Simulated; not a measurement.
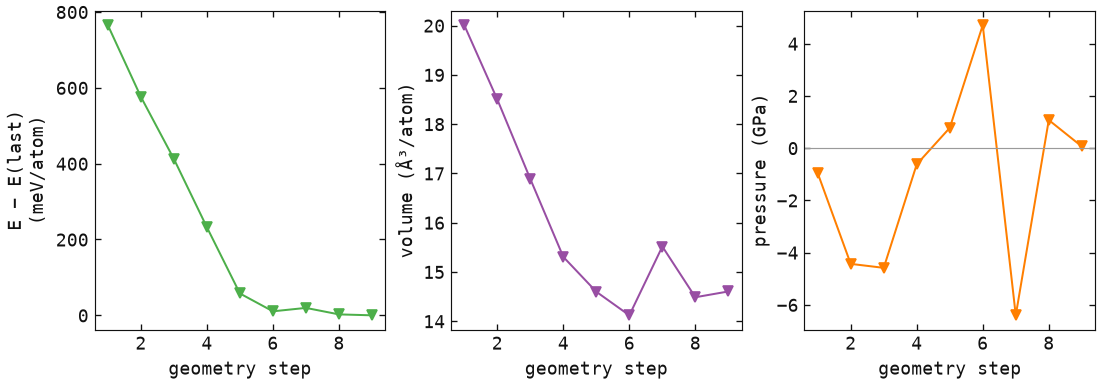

History of a geometry optimisation. P (P4/mmm, 1 atom in the cell); DFT PBE, scalar-relativistic, plane waves, PAW; cutoff 420 eV, 6×6×8 k-mesh, Gaussian smearing of 0.1 eV. Atoms and cell relax. A closing SCF on a freshly chosen basis isn't drawn.

The optimisation met its thresholds at geometry 9, counting the start as the first. The energy fell by about 770 meV/atom from the first step to the last. Step 7 went uphill and was rejected by the line search. All forces vanish by symmetry, so only the cell moves. The volume shrinks from 20.0 to 14.6 Å³ per atom (−27 %), overshooting to 14.1 at step 6, as the pressure goes from −0.96 GPa to about 0 GPa.

Cost: the PBE cell relaxation behind this took 6.8 s (wall time) on one thread of Arm Neoverse V2, with a peak memory of 0.25 GiB. The host was shared, and the program was a development build.
